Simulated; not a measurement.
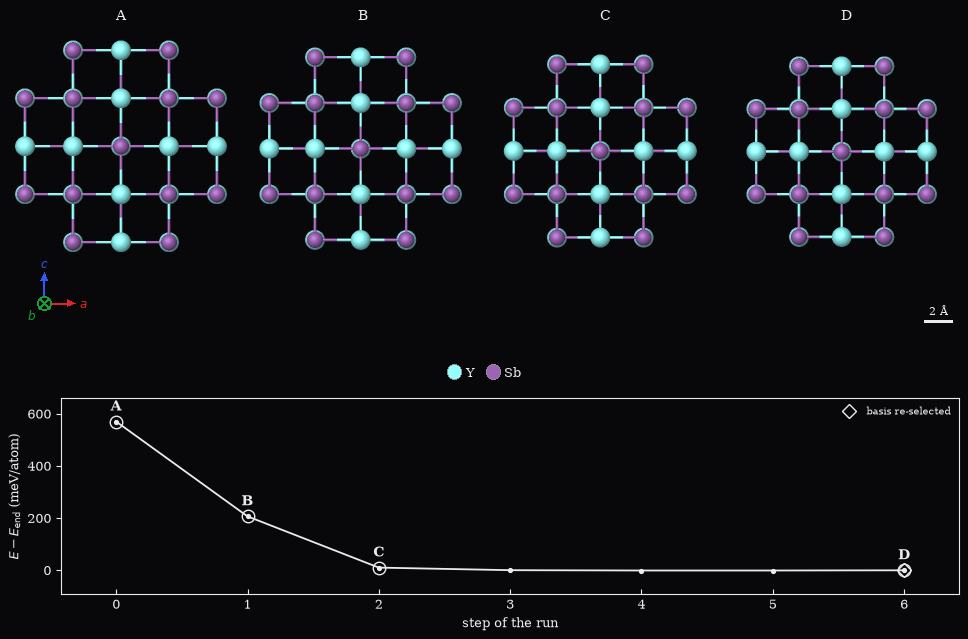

Frames of a relaxation of crystalline YSb (built on the rocksalt type), marked on the history of the run. A ball-and-stick model of the conventional cell (4 times the calculation's cell), seen along the b axis. Lengths and directions refer to the drawn axes.

All numbers below come from DFT, PBEsol, plane waves, PAW.

Input
```yaml
crystal:
  lattice:
    - [0.0, 3.440371, 3.440371]
    - [3.440371, 0.0, 3.440371]
    - [3.440371, 3.440371, 0.0]
  atoms:
    - { symbol: "Y", position: [0.0, 0.0, 0.0] }
    - { symbol: Sb, position: [0.5, 0.5, 0.5] }
kpoints:
  mp_grid: { grid: [6, 6, 6] }
hamiltonian:
  xc: pbesol
scf:
  occupations: { method: fermi_dirac, width: 0.03 }
relax:
  f_tol: 0.01
  cell: {}
  max_steps: 120
```

Run as
```bash
dft run input.yaml --threads 2 --pin off --max-ram 2211MiB --backend cpu --events-out ev --progress --plain --runs-dir out
```

> What happens along the run?

After 5 accepted moves (6 points after the start) the energy has fallen by 570 meV per atom. All forces vanish by symmetry, so only the cell relaxes. Pressure: −11.24 GPa at the start and −0.02 GPa at the end. The SCF was repeated once at an unchanged geometry on a basis and grid sized afresh for the cell, which shifted the energy by 0.8 meV per atom at most. No atom moves by more than 0.005 Å relative to the cell. The volume changes by −29.7 %, with a = b = c 6.881 → 6.118 Å (−11.1 %). Near-neighbour distances that change, for instance: Y1–Sb2 3.440 → 3.059 Å. The space group stays Fm-3m (No. 225). Energy changes below include the shifts from bases selected anew. From step 0 to 1: volume −13.9 %, energy −363 meV per atom. From step 1 to 2: volume −14.6 %, energy −196 meV per atom. From step 2 to 6: volume −4.4 %, energy −10.4 meV per atom.

Time and hardware: the PBEsol relaxation behind this (2 atoms in its input) took 8 s on 2 threads of Intel Xeon at 2.7 GHz, with a peak memory of 0.39 GiB. The host was shared, and the program was a development build.
